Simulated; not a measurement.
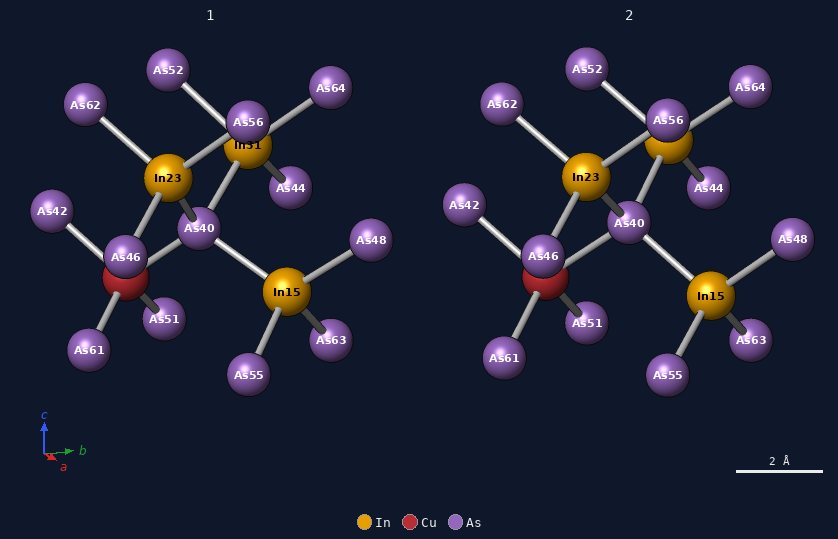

Two geometries of a defect cell of composition In₃₁CuAs₃₂, drawn at one scale. One is the start of a relaxation, the other its converged end. Style: ball-and-stick. Shown: the atoms within 5.0 Å of the atom that moves most (axes of the cell of the calculation (origin shifted)), slightly off an axis.

These are results of DFT, PBEsol, PAW, plane waves, not measurements. Set-up: plane-wave cutoff 420 eV; k-point mesh 1 × 1 × 1; mesh shifted by (0.25, 0.25, 0.25); no spin polarisation; atoms relaxed in a fixed cell; force threshold 0.03 eV/Å; at most 80 steps.

Which of the two is the end point?

Answer. Structure 1 is the relaxed one. The largest move is that of an As atom, 0.33 Å along [−1 −1 −1]. Largest moves by element: As 0.33 Å, In 0.16 Å, Cu 0.03 Å. The cell doesn't change. Among the contacts that change: As–Cu 2.664 → 2.364 Å, As–Cu 2.646 → 2.389 Å, As–Cu 2.626 → 2.388 Å, As–In 2.614 → 2.655 Å. Among the angles between lasting bonds that change: As–In–As 107.9° → 117.4°, As–In–As 108.8° → 117.4°, In–As–In 110.8° → 102.9°. After 4 geometry steps the energy has fallen by 1.093 eV per cell of the calculation. Largest force component: 0.85 eV/Å at the start, 0.0055 eV/Å at the end.

The PBEsol relaxation behind this (64 atoms in its input) needed 7.2 s of wall time on one NVIDIA GB200 GPU, with 8 threads of Arm Neoverse V2. Command: `dft run in.yaml --threads 8 --pin off --max-ram 118750MiB --runs-dir r --events-out ev --progress --plain --backend cuda --devices 0, --max-vram 170GiB`. The host was shared with other jobs. The program was a development build.
